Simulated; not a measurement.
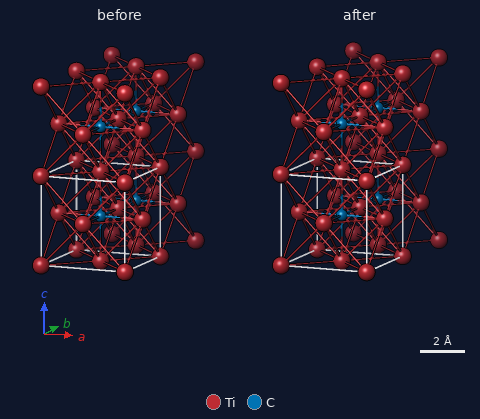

The structure of solid Ti$_{4}$C (a generated structure, set up in Pm-3m) (coarse preliminary run) before (left) and after (right) a relaxation, at one scale.

The picture is a ball-and-stick view of the cell of the calculation, repeated 1 × 2 × 2 with one cell outlined, seen slightly off an axis.

All numbers below come from DFT PBE, scalar-relativistic, plane waves, PAW.

The input:
```yaml
crystal:
  lattice:
    - [4.14053545, 0.0, 0.0]
    - [0.0, 4.14053545, 0.0]
    - [0.0, 0.0, 4.14053545]
  atoms:
    - { symbol: Ti, position: [0.0, 0.0, 0.0] }
    - { symbol: Ti, position: [0.5, 0.5, 0.0] }
    - { symbol: Ti, position: [0.5, 0.0, 0.5] }
    - { symbol: Ti, position: [0.0, 0.5, 0.5] }
    - { symbol: C, position: [0.5, 0.5, 0.5] }
basis:
  ecutwfc: 420
kpoints:
  mp_grid: { grid: [4, 4, 4] }
hamiltonian:
  xc: pbe
scf:
  occupations: { method: gaussian, width: 0.1 }
  lower_state_search: "off"
output:
  forces: true
  stress: true
  eigenvalues: true
relax:
  adjacent_minimum: "off"
  f_tol: 0.04
  max_steps: 70
  cell: { stress_tol: 0.4 }
```

Launched with:
```bash
dft run input.yaml --threads 1 --pin off --max-ram 2560MiB --backend cpu --events-out ev --progress --plain --runs-dir out
```

**Summarise the run.**

The atoms keep their places relative to the cell (all moves are under 0.005 Å). Cell: a = b = c 4.141 → 4.227 Å (+2.1 %). Volume +6.4 %. Some distances before and after: Ti1–Ti2 2.928 → 2.989 Å, Ti2–C5 2.070 → 2.113 Å. The space group stays Pm-3m (No. 221). After 2 accepted moves (3 points after the start) the energy has fallen by 27.3 meV per atom. All forces vanish by symmetry, so only the cell relaxes. Pressure: 10.22 GPa at the start and −0.07 GPa at the end. The SCF was repeated once at an unchanged geometry on a basis and grid sized afresh for the cell, which shifted the energy by 0.6 meV per atom at most. The run took 11 s on 1 thread of Intel(R) Xeon(R) Processor @ 2.70GHz, with other jobs on the host, peak memory 0.37 GiB.

Limits of the set-up: the k-point mesh may be coarse for a cell with partly filled bands.
